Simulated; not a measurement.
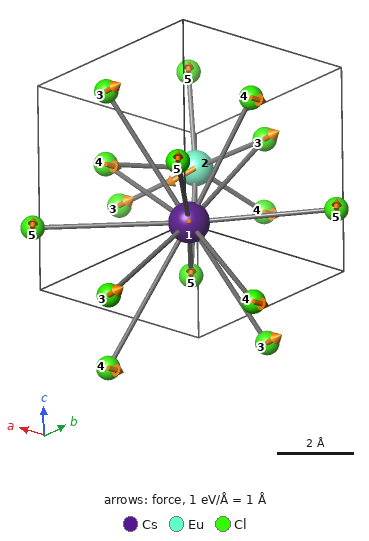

Starting geometry of crystalline CsEuCl3 (a generated structure, set up in P1) with the computed forces as orange arrows. A ball-and-stick model of the cell of the calculation, reduced to other axes, seen from a free direction. Lengths and directions refer to the drawn axes.

The start is a distorted structure.

The calculation used an electronic-structure code, DFT, PAW plane waves, PBE+U. Settings: plane-wave cutoff 420 eV; k-point mesh 4 × 3 × 3; occupations fermi dirac; smearing width 0.1 eV; mesh shifted by (0.5, 0, 0.5); collinear spin; U = 4.88 eV on Eu f; atoms relaxed in a fixed cell; at most 40 steps.

Q: What follows when this structure is relaxed?

A: It isn't relaxed: the largest force vector, on Eu2, is 0.96 eV/Å. The final displacements follow the starting forces only in part (cosine between the two patterns 0.39). The energy falls by 0.132 eV per cell of the calculation in 7 accepted moves (8 points after the start). Largest force component: 0.66 eV/Å at the start, 0.0078 eV/Å at the end. 1 step only repeated the SCF at the same geometry. The largest move is that of Cs1, 0.30 Å roughly along +c. By element the largest moves are Cs 0.30 Å, Cl 0.22 Å, Eu 0.19 Å. The lattice vectors keep their values. Among the contacts that change: Cs1–Cl4 4.224 → 4.639 Å, Cs1–Cl4 (another image) 4.105 → 3.693 Å, Cs1–Cl3 4.224 → 3.854 Å, Cs1–Cl3 (another image) 4.041 → 4.406 Å. Bond angles that change, for instance: Cl3–Eu2–Cl4 84.2° → 93.3°, Cs1–Cl4–Eu2 101.7° → 93.0°, Cl3–Eu2–Cl4 97.9° → 89.4°. The space group stays P1 (No. 1). The run took 2.4 min on 2 threads of Arm Neoverse V1 (shared host), peak memory 0.59 GiB.
